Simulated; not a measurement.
## Run report: ZnSe, geometry relaxation (part 1 of 3)

ZnSe (16 atoms in the cell), computed with DFT PBE, scalar-relativistic, plane waves, PAW, no spin polarisation.

It belongs to a series of runs on one base structure; here: (4,0) tube. Figures and captions count atoms from 1; the log counts them from 0 in places.

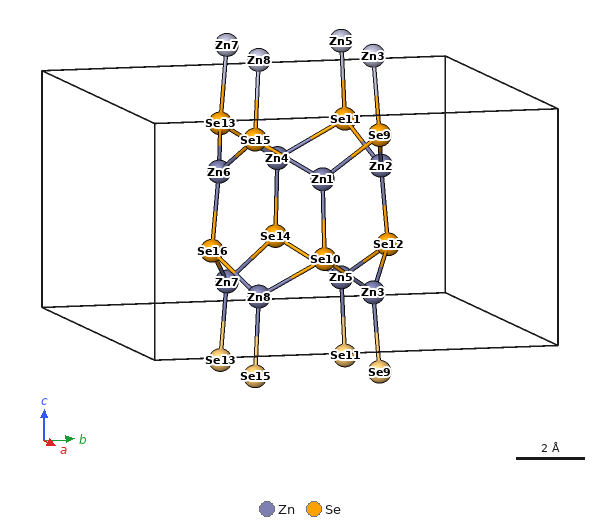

The starting structure (ball-and-stick view of the cell of the calculation, with the vacuum cut short, seen slightly off an axis; neighbours outside the cell are drawn fainter; atoms are numbered from 1 in the order of the input). An atom can appear more than once, as a periodic image.

The input:
```yaml
crystal:
  lattice:
    - [13.9, 0.0, 0.0]
    - [0.0, 14.2, 0.0]
    - [0.0, 0.0, 7.0826552435]
  atoms:
    - { symbol: Zn, position: [0.6794406371, 0.5, 0.6666666667] }
    - { symbol: Zn, position: [0.5, 0.6756496377, 0.6666666667] }
    - { symbol: Zn, position: [0.6268836913, 0.62420305, 0.1666666667] }
    - { symbol: Zn, position: [0.3205593629, 0.5, 0.6666666667] }
    - { symbol: Zn, position: [0.3731163087, 0.62420305, 0.1666666667] }
    - { symbol: Zn, position: [0.5, 0.3243503623, 0.6666666667] }
    - { symbol: Zn, position: [0.3731163087, 0.37579695, 0.1666666667] }
    - { symbol: Zn, position: [0.6268836913, 0.37579695, 0.1666666667] }
    - { symbol: Se, position: [0.6379759556, 0.6350609706, 0.8333333333] }
    - { symbol: Se, position: [0.6951274676, 0.5, 0.3333333333] }
    - { symbol: Se, position: [0.3620240444, 0.6350609706, 0.8333333333] }
    - { symbol: Se, position: [0.5, 0.6910050564, 0.3333333333] }
    - { symbol: Se, position: [0.3620240444, 0.3649390294, 0.8333333333] }
    - { symbol: Se, position: [0.3048725324, 0.5, 0.3333333333] }
    - { symbol: Se, position: [0.6379759556, 0.3649390294, 0.8333333333] }
    - { symbol: Se, position: [0.5, 0.3089949436, 0.3333333333] }
basis:
  ecutwfc: 420
kpoints:
  mp_grid: { grid: [1, 1, 7] }
hamiltonian:
  xc: pbe
scf:
  occupations: { method: gaussian, width: 0.05 }
output:
  forces: true
  stress: true
  eigenvalues: true
  populations: true
  write_density: true
  write_potential: true
  elf: true
  volumetric_format: npy
relax:
  adjacent_minimum: "off"
  f_tol: 0.02
  max_steps: 45
  cell: { fix: [a, b, alpha, beta, gamma], stress_tol: 0.03 }
```

Run as:
```bash
dft run input.yaml --threads 4 --pin off --max-ram 11264MiB --backend cpu --events-out ev --progress --plain --runs-dir out
```

Output:
```
Engine: dft, x86_64-unknown-linux-gnu
Pseudopotentials: kind: paw
Pseudopotential: Zn, paw, valence charge 12, recommended cutoff 420 eV (normal), Zn.paw
Pseudopotential: Se, paw, valence charge 16, recommended cutoff 420 eV (normal), Se.paw
Functional definition: PBE
  parameter kappa = 0.804
  parameter beta = 0.06672455060314922
  exchange = pbe_x(kappa = kappa, mu = beta*pi^2/3)
  correlation = pbe_c(beta = beta)
Crystal: 16 atoms, lattice volume = 1397.974 Å³
Basis set: ecut = 420 eV, 27375 PW (Γ), exchange–correlation on 192×192×96 points (8 copies of the dense FFT grid, shifted against one another)
Bands: 135, of which v1, the nominal top of the filled ones, is band 112 counted from 1 (111 counted from 0)
Symmetry: 4 space group operations
Space group: Pmm2 (ITA 25), of the structure as read, at distance tolerance 1.1e-4 Å
k-points: 4 of 7 (time reversal used)
Non-local potential: Zn, projectors of the file, l = 0: 2, l = 1: 2, l = 2: 3, l = 3: 1
Non-local potential: Se, projectors of the file, l = 0: 2, l = 1: 2, l = 2: 3, l = 3: 1
PAW form: soft (Blöchl's): semilocal exchange-correlation on the pseudo side does not see the compensation charge
PAW one-centre angular grid: Zn, 590 points (default); XC on 64 Gauss nodes
PAW one-centre angular grid: Se, 590 points (default); XC on 64 Gauss nodes
Initial density: superposition of atomic densities (neutral atoms: chi_scale 0, normalization atom), corrected by the library's trained network
Initial wavefunctions: pseudopotential atomic-orbital guess
Functional: x = pbe(κ = 0.804, μ = 0.2195149727645171), c = pbe(β = 0.06672455060314922)
SCF iter   1: F=—  HF=-70311.027457 eV  |F-HF|=—  |Δ(HF+E_count)|=         —  Δρ=9.42e-4  dr2=2.72e-2  ethr=1.77e-3  ⟨swp⟩=6.8  Hψ=2237  notcnv=0  defer=29
preconditioner: auto → Resta (q_TF=auto, 2.011 Å⁻¹)  ε∞=2.3  [insulator: Δε(μ)=1.703 eV  Ē_g=10.327 eV  σ=0.050 eV  W_gap=1.00  n_scr=184 (ndim 8)  ℏωp=11.9 eV  f_vac=0.692  D(μ)=0.00/eV (n_scr^D=0)  ε∞_Penn≈2.3  vacuum switching on, ρ_ref=7.7e-3 e/Å³]
SCF iter   2: F=—  HF=-70311.030878 eV  |F-HF|=—  |Δ(HF+E_count)|=   3.42e-3  Δρ=4.38e-4  dr2=3.84e-3  ethr=1.21e-5  ⟨swp⟩=2.0  Hψ=740  notcnv=0  defer=72
SCF iter   3: F=—  HF=-70311.033457 eV  |F-HF|=—  |Δ(HF+E_count)|=   2.58e-3  Δρ=1.62e-4  dr2=5.35e-4  ethr=1.71e-6  ⟨swp⟩=2.0  Hψ=756  notcnv=0  defer=72
SCF iter   4: F=—  HF=-70311.034137 eV  |F-HF|=—  |Δ(HF+E_count)|=   6.80e-4  Δρ=4.45e-5  dr2=3.73e-5  ethr=2.39e-7  ⟨swp⟩=2.0  Hψ=756  notcnv=0  defer=72
SCF iter   5: F=—  HF=-70311.034124 eV  |F-HF|=—  |Δ(HF+E_count)|=   1.31e-5  Δρ=1.67e-5  dr2=4.08e-6  ethr=1.67e-8  ⟨swp⟩=2.0  Hψ=916  notcnv=0  defer=72
SCF iter   6: F=—  HF=-70311.034125 eV  |F-HF|=—  |Δ(HF+E_count)|=   8.93e-7  Δρ=9.75e-6  dr2=1.15e-6  ethr=1.82e-9  ⟨swp⟩=2.0  Hψ=916  notcnv=0  defer=72
SCF iter   7: F=—  HF=-70311.034125 eV  |F-HF|=—  |Δ(HF+E_count)|=   1.63e-7  Δρ=3.27e-6  dr2=1.58e-7  ethr=5.13e-10  ⟨swp⟩=2.0  Hψ=724  notcnv=0  defer=72
SCF iter   8: F=-70311.034125 eV  HF=-70311.034125 eV  |F-HF|=8.32e-9  |Δ(HF+E_count)|=   1.26e-7  Δρ=6.64e-7  dr2=8.57e-9  ethr=4.46e-11  ⟨swp⟩=20.8  Hψ=4610  notcnv=0
SCF 1 converged in 8 iterations: F = -70311.034125 eV  dr2 = 8.57e-9
  greatest PAW one-centre occupation: 1.000 electrons in one spin orbital (limit 2), on the Se atom at site 15 (counted from 0), in its partial waves of l = 2
relax step   1: F+E_penalty+E_count = -70311.03412485 eV  Δ(F+E_penalty+E_count) = +0.000e0 eV  max|allowed force component| = 1.501e0 eV/Å  Δτ_max = 0.0000 Å  P = +1.019 GPa  Ω = 1397.974 Å³  fix = [a, b, alpha, beta, gamma]  reactions: a +1.471, b +1.471 GPa  (8 SCF iters, dr2 threshold 1.00e-7 eV, accepted)
Crystal: 16 atoms, lattice volume = 1377.004 Å³
Basis set: ecut = 420 eV, 26911 PW (Γ), exchange–correlation on 192×192×96 points (8 copies of the dense FFT grid, shifted against one another)
Initial density: handed on by an earlier stage of this run
Initial wavefunctions: those handed on with the density
iter 1 solved again at ethr=1.69e-4 eV; its pass at ethr=3.10e-3 eV (dr2=3.80e-1 eV) is discarded
SCF iter   1: F=—  HF=-70312.929242 eV  |F-HF|=—  |Δ(HF+E_count)|=         —  Δρ=3.76e-3  dr2=3.71e-1  ethr=1.69e-4  ⟨swp⟩=3.2  Hψ=2388  notcnv=0
preconditioner: auto → Resta (q_TF=auto, 2.016 Å⁻¹)  ε∞=2.4  [insulator: Δε(μ)=2.216 eV  Ē_g=10.180 eV  σ=0.050 eV  W_gap=1.00  n_scr=188 (ndim 8)  ℏωp=12.0 eV  f_vac=0.678  D(μ)=0.00/eV (n_scr^D=0)  ε∞_Penn≈2.4  vacuum switching on, ρ_ref=7.5e-3 e/Å³]
SCF iter   2: F=—  HF=-70312.834359 eV  |F-HF|=—  |Δ(HF+E_count)|=   9.49e-2  Δρ=1.72e-3  dr2=3.47e-2  ethr=1.65e-4  ⟨swp⟩=4.0  Hψ=787  notcnv=0
SCF iter   3: F=—  HF=-70312.826681 eV  |F-HF|=—  |Δ(HF+E_count)|=   7.68e-3  Δρ=5.57e-4  dr2=3.58e-3  ethr=1.55e-5  ⟨swp⟩=2.5  Hψ=934  notcnv=0  defer=15
SCF iter   4: F=—  HF=-70312.826886 eV  |F-HF|=—  |Δ(HF+E_count)|=   2.05e-4  Δρ=2.65e-4  dr2=6.19e-4  ethr=1.60e-6  ⟨swp⟩=2.0  Hψ=801  notcnv=0  defer=15
SCF iter   5: F=—  HF=-70312.826718 eV  |F-HF|=—  |Δ(HF+E_count)|=   1.68e-4  Δρ=1.04e-4  dr2=1.11e-4  ethr=2.77e-7  ⟨swp⟩=2.0  Hψ=777  notcnv=0  defer=15
SCF iter   6: F=—  HF=-70312.826689 eV  |F-HF|=—  |Δ(HF+E_count)|=   2.88e-5  Δρ=3.20e-5  dr2=1.26e-5  ethr=4.97e-8  ⟨swp⟩=2.0  Hψ=777  notcnv=0  defer=15
iter 7 did not close the SCF: its close was put off until two iterations running show no level that it waits for move by more than its bar (scf_convergence_deferred on its scf_iter line)
SCF iter   7: F=-70312.826692 eV  HF=-70312.826692 eV  |F-HF|=8.02e-8  |Δ(HF+E_count)|=   3.07e-6  Δρ=7.80e-6  dr2=1.16e-6  ethr=7.14e-10  ⟨swp⟩=13.5  Hψ=4584  notcnv=0
iter 8 did not close the SCF: its close was put off until two iterations running show no level that it waits for move by more than its bar (scf_convergence_deferred on its scf_iter line)
SCF iter   8: F=-70312.826693 eV  HF=-70312.826693 eV  |F-HF|=1.15e-7  |Δ(HF+E_count)|=   6.07e-7  Δρ=2.29e-6  dr2=8.78e-8  ethr=5.19e-10  ⟨swp⟩=9.2  Hψ=4053  notcnv=0
SCF iter   9: F=-70312.826693 eV  HF=-70312.826693 eV  |F-HF|=4.54e-9  |Δ(HF+E_count)|=   1.38e-7  Δρ=3.35e-7  dr2=2.93e-9  ethr=3.92e-11  ⟨swp⟩=6.2  Hψ=3644  notcnv=0
SCF 2 converged in 9 iterations: F = -70312.826693 eV  dr2 = 2.93e-9
  greatest PAW one-centre occupation: 1.000 electrons in one spin orbital (limit 2), on the Se atom at site 11 (counted from 0), in its partial waves of l = 2
relax step   2: F+E_penalty+E_count = -70312.82669307 eV  Δ(F+E_penalty+E_count) = -1.793e0 eV  max|allowed force component| = 6.671e-1 eV/Å  Δτ_max = 0.1948 Å  P = +0.195 GPa  Ω = 1377.004 Å³  energy of the carried Pulay correction = +1.839e-3 eV  fix = [a, b, alpha, beta, gamma]  reactions: a +0.508, b +0.507 GPa  (9 SCF iters, dr2 threshold 1.60e-6 eV, accepted)
Crystal: 16 atoms, lattice volume = 1327.772 Å³
Basis set: ecut = 420 eV, 25927 PW (Γ), exchange–correlation on 192×192×96 points (8 copies of the dense FFT grid, shifted against one another)
iter 1 solved again at ethr=3.62e-4 eV; its pass at ethr=3.10e-3 eV (dr2=8.10e-1 eV) is discarded
SCF iter   1: F=—  HF=-70313.429481 eV  |F-HF|=—  |Δ(HF+E_count)|=         —  Δρ=5.04e-3  dr2=7.98e-1  ethr=3.62e-4  ⟨swp⟩=3.0  Hψ=2980  notcnv=0
preconditioner: auto → Resta (q_TF=auto, 2.028 Å⁻¹)  ε∞=2.5  [insulator: Δε(μ)=2.446 eV  Ē_g=10.026 eV  σ=0.050 eV  W_gap=1.00  n_scr=180 (ndim 8)  ℏωp=12.2 eV  f_vac=0.669  D(μ)=0.00/eV (n_scr^D=0)  ε∞_Penn≈2.5  vacuum switching on, ρ_ref=7.3e-3 e/Å³]
SCF iter   2: F=—  HF=-70313.238956 eV  |F-HF|=—  |Δ(HF+E_count)|=   1.91e-1  Δρ=2.61e-3  dr2=1.01e-1  ethr=3.56e-4  ⟨swp⟩=4.5  Hψ=867  notcnv=0
SCF iter   3: F=—  HF=-70313.221762 eV  |F-HF|=—  |Δ(HF+E_count)|=   1.72e-2  Δρ=1.30e-3  dr2=2.33e-2  ethr=4.51e-5  ⟨swp⟩=3.0  Hψ=973  notcnv=0
SCF iter   4: F=—  HF=-70313.215704 eV  |F-HF|=—  |Δ(HF+E_count)|=   6.06e-3  Δρ=6.41e-4  dr2=3.78e-3  ethr=1.04e-5  ⟨swp⟩=3.0  Hψ=1223  notcnv=0  defer=21
SCF iter   5: F=—  HF=-70313.215180 eV  |F-HF|=—  |Δ(HF+E_count)|=   5.24e-4  Δρ=1.74e-4  dr2=3.61e-4  ethr=1.69e-6  ⟨swp⟩=2.0  Hψ=729  notcnv=0  defer=21
SCF iter   6: F=—  HF=-70313.215453 eV  |F-HF|=—  |Δ(HF+E_count)|=   2.73e-4  Δρ=2.88e-5  dr2=1.36e-5  ethr=1.61e-7  ⟨swp⟩=3.0  Hψ=942  notcnv=0  defer=21
SCF iter   7: F=—  HF=-70313.215469 eV  |F-HF|=—  |Δ(HF+E_count)|=   1.62e-5  Δρ=9.32e-6  dr2=2.12e-6  ethr=7.14e-10  ⟨swp⟩=18.2  Hψ=6369  notcnv=0
iter 8 did not close the SCF: its close was put off until two iterations running show no level that it waits for move by more than its bar (scf_convergence_deferred on its scf_iter line)
SCF iter   8: F=-70313.215470 eV  HF=-70313.215469 eV  |F-HF|=3.65e-7  |Δ(HF+E_count)|=   3.75e-7  Δρ=3.57e-6  dr2=2.32e-7  ethr=7.14e-10  ⟨swp⟩=11.5  Hψ=5415  notcnv=0
SCF iter   9: F=-70313.215470 eV  HF=-70313.215470 eV  |F-HF|=3.12e-8  |Δ(HF+E_count)|=   4.32e-7  Δρ=9.24e-7  dr2=1.95e-8  ethr=1.03e-10  ⟨swp⟩=8.0  Hψ=4140  notcnv=0
SCF 3 converged in 9 iterations: F = -70313.215470 eV  dr2 = 1.95e-8
relax step   3: F+E_penalty+E_count = -70313.21546983 eV  Δ(F+E_penalty+E_count) = -3.888e-1 eV  max|allowed force component| = 4.821e-1 eV/Å  Δτ_max = 0.1947 Å  P = -0.385 GPa  Ω = 1327.772 Å³  energy of the carried Pulay correction = +6.267e-3 eV  fix = [a, b, alpha, beta, gamma]  reactions: a -0.319, b -0.320 GPa  (9 SCF iters, dr2 threshold 1.60e-6 eV, accepted)
Crystal: 16 atoms, lattice volume = 1317.957 Å³
Basis set: ecut = 420 eV, 25703 PW (Γ), exchange–correlation on 192×192×96 points (8 copies of the dense FFT grid, shifted against one another)
iter 1 solved again at ethr=4.95e-5 eV; its pass at ethr=3.10e-3 eV (dr2=1.11e-1 eV) is discarded
SCF iter   1: F=—  HF=-70313.478868 eV  |F-HF|=—  |Δ(HF+E_count)|=         —  Δρ=2.30e-3  dr2=1.12e-1  ethr=4.95e-5  ⟨swp⟩=3.8  Hψ=2781  notcnv=0
preconditioner: auto → Resta (q_TF=auto, 2.031 Å⁻¹)  ε∞=2.5  [insulator: Δε(μ)=2.487 eV  Ē_g=10.129 eV  σ=0.050 eV  W_gap=1.00  n_scr=180 (ndim 8)  ℏωp=12.3 eV  f_vac=0.665  D(μ)=0.00/eV (n_scr^D=0)  ε∞_Penn≈2.5  vacuum switching on, ρ_ref=7.4e-3 e/Å³]
SCF iter   2: F=—  HF=-70313.456460 eV  |F-HF|=—  |Δ(HF+E_count)|=   2.24e-2  Δρ=1.22e-3  dr2=2.46e-2  ethr=4.95e-5  ⟨swp⟩=2.0  Hψ=716  notcnv=0
SCF iter   3: F=—  HF=-70313.453892 eV  |F-HF|=—  |Δ(HF+E_count)|=   2.57e-3  Δρ=2.88e-4  dr2=1.79e-3  ethr=1.10e-5  ⟨swp⟩=2.0  Hψ=828  notcnv=0
SCF iter   4: F=—  HF=-70313.453891 eV  |F-HF|=—  |Δ(HF+E_count)|=   1.11e-6  Δρ=1.78e-4  dr2=3.23e-4  ethr=8.01e-7  ⟨swp⟩=2.0  Hψ=796  notcnv=0
SCF iter   5: F=—  HF=-70313.453949 eV  |F-HF|=—  |Δ(HF+E_count)|=   5.87e-5  Δρ=7.68e-5  dr2=5.46e-5  ethr=1.44e-7  ⟨swp⟩=3.2  Hψ=971  notcnv=0
SCF iter   6: F=—  HF=-70313.453940 eV  |F-HF|=—  |Δ(HF+E_count)|=   9.46e-6  Δρ=1.92e-5  dr2=6.81e-6  ethr=2.44e-8  ⟨swp⟩=2.0  Hψ=929  notcnv=0
SCF iter   7: F=-70313.453945 eV  HF=-70313.453944 eV  |F-HF|=7.20e-7  |Δ(HF+E_count)|=   4.40e-6  Δρ=6.26e-6  dr2=5.82e-7  ethr=7.14e-10  ⟨swp⟩=16.8  Hψ=6085  notcnv=0
SCF 4 converged in 7 iterations: F = -70313.453945 eV  dr2 = 5.82e-7
relax step   4: F+E_penalty+E_count = -70313.45394485 eV  Δ(F+E_penalty+E_count) = -2.385e-1 eV  max|allowed force component| = 4.862e-2 eV/Å  Δτ_max = 0.1247 Å  P = -0.051 GPa  Ω = 1317.957 Å³  energy of the carried Pulay correction = +7.169e-3 eV  fix = [a, b, alpha, beta, gamma]  reactions: a -0.027, b -0.027 GPa  (7 SCF iters, dr2 threshold 1.60e-6 eV, accepted)
Crystal: 16 atoms, lattice volume = 1312.063 Å³
Basis set: ecut = 420 eV, 25575 PW (Γ), exchange–correlation on 192×192×96 points (8 copies of the dense FFT grid, shifted against one another)
iter 1 solved again at ethr=8.87e-7 eV; its pass at ethr=3.10e-3 eV (dr2=1.99e-3 eV) is discarded
SCF iter   1: F=—  HF=-70313.460965 eV  |F-HF|=—  |Δ(HF+E_count)|=         —  Δρ=2.82e-4  dr2=1.97e-3  ethr=8.87e-7  ⟨swp⟩=3.0  Hψ=2673  notcnv=0
preconditioner: auto → Resta (q_TF=auto, 2.032 Å⁻¹)  ε∞=2.5  [insulator: Δε(μ)=2.473 eV  Ē_g=10.112 eV  σ=0.050 eV  W_gap=1.00  n_scr=180 (ndim 8)  ℏωp=12.3 eV  f_vac=0.666  D(μ)=0.00/eV (n_scr^D=0)  ε∞_Penn≈2.5  vacuum switching on, ρ_ref=7.4e-3 e/Å³]
SCF iter   2: F=—  HF=-70313.460513 eV  |F-HF|=—  |Δ(HF+E_count)|=   4.52e-4  Δρ=1.46e-4  dr2=3.29e-4  ethr=8.80e-7  ⟨swp⟩=2.0  Hψ=625  notcnv=0
SCF iter   3: F=—  HF=-70313.460454 eV  |F-HF|=—  |Δ(HF+E_count)|=   5.93e-5  Δρ=6.74e-5  dr2=7.25e-5  ethr=1.47e-7  ⟨swp⟩=2.0  Hψ=988  notcnv=0
SCF iter   4: F=—  HF=-70313.460487 eV  |F-HF|=—  |Δ(HF+E_count)|=   3.30e-5  Δρ=2.81e-5  dr2=7.72e-6  ethr=3.24e-8  ⟨swp⟩=3.0  Hψ=1148  notcnv=0
SCF iter   5: F=—  HF=-70313.460485 eV  |F-HF|=—  |Δ(HF+E_count)|=   1.18e-6  Δρ=8.68e-6  dr2=9.56e-7  ethr=3.45e-9  ⟨swp⟩=2.0  Hψ=794  notcnv=0
SCF iter   6: F=-70313.460486 eV  HF=-70313.460486 eV  |F-HF|=4.45e-8  |Δ(HF+E_count)|=   6.19e-7  Δρ=2.11e-6  dr2=7.68e-8  ethr=6.60e-11  ⟨swp⟩=14.0  Hψ=5000  notcnv=0
SCF 5 converged in 6 iterations: F = -70313.460486 eV  dr2 = 7.68e-8
relax step   5: F+E_penalty+E_count = -70313.46048604 eV  Δ(F+E_penalty+E_count) = -6.541e-3 eV  max|allowed force component| = 2.293e-2 eV/Å  Δτ_max = 0.0098 Å  P = -0.015 GPa  Ω = 1312.063 Å³  energy of the carried Pulay correction = +7.714e-3 eV  fix = [a, b, alpha, beta, gamma]  reactions: a -0.015, b -0.015 GPa  (6 SCF iters, dr2 threshold 1.48e-7 eV, accepted)
Crystal: 16 atoms, lattice volume = 1309.973 Å³
Basis set: ecut = 420 eV, 25507 PW (Γ), exchange–correlation on 192×192×96 points (8 copies of the dense FFT grid, shifted against one another)
iter 1 solved again at ethr=9.97e-8 eV; its pass at ethr=3.10e-3 eV (dr2=2.23e-4 eV) is discarded
SCF iter   1: F=—  HF=-70313.461311 eV  |F-HF|=—  |Δ(HF+E_count)|=         —  Δρ=1.30e-4  dr2=2.20e-4  ethr=9.97e-8  ⟨swp⟩=3.5  Hψ=2489  notcnv=0
preconditioner: auto → Resta (q_TF=auto, 2.033 Å⁻¹)  ε∞=2.5  [insulator: Δε(μ)=2.463 eV  Ē_g=10.114 eV  σ=0.050 eV  W_gap=1.00  n_scr=180 (ndim 8)  ℏωp=12.3 eV  f_vac=0.666  D(μ)=0.00/eV (n_scr^D=0)  ε∞_Penn≈2.5  vacuum switching on, ρ_ref=7.4e-3 e/Å³]
SCF iter   2: F=—  HF=-70313.461273 eV  |F-HF|=—  |Δ(HF+E_count)|=   3.83e-5  Δρ=6.63e-5  dr2=5.48e-5  ethr=9.83e-8  ⟨swp⟩=2.0  Hψ=591  notcnv=0
SCF iter   3: F=—  HF=-70313.461102 eV  |F-HF|=—  |Δ(HF+E_count)|=   1.71e-4  Δρ=3.02e-5  dr2=1.20e-5  ethr=2.45e-8  ⟨swp⟩=2.0  Hψ=988  notcnv=0
SCF iter   4: F=—  HF=-70313.461313 eV  |F-HF|=—  |Δ(HF+E_count)|=   2.11e-4  Δρ=7.91e-6  dr2=6.93e-7  ethr=5.36e-9  ⟨swp⟩=3.0  Hψ=1148  notcnv=0
SCF iter   5: F=—  HF=-70313.461313 eV  |F-HF|=—  |Δ(HF+E_count)|=   1.85e-7  Δρ=2.85e-6  dr2=8.81e-8  ethr=3.09e-10  ⟨swp⟩=2.0  Hψ=988  notcnv=0
SCF iter   6: F=-70313.461313 eV  HF=-70313.461313 eV  |F-HF|=7.65e-9  |Δ(HF+E_count)|=   5.47e-8  Δρ=7.29e-7  dr2=7.07e-9  ethr=1.47e-11  ⟨swp⟩=13.0  Hψ=4593  notcnv=0
SCF 6 converged in 6 iterations: F = -70313.461313 eV  dr2 = 7.07e-9
```

The PBE cell relaxation behind this (16 atoms in its input) needed 9.2 min of wall time on 4 threads of AMD EPYC (Zen 3), with a peak memory of 3.3 GiB. The host was shared with other jobs. The program was a development build.
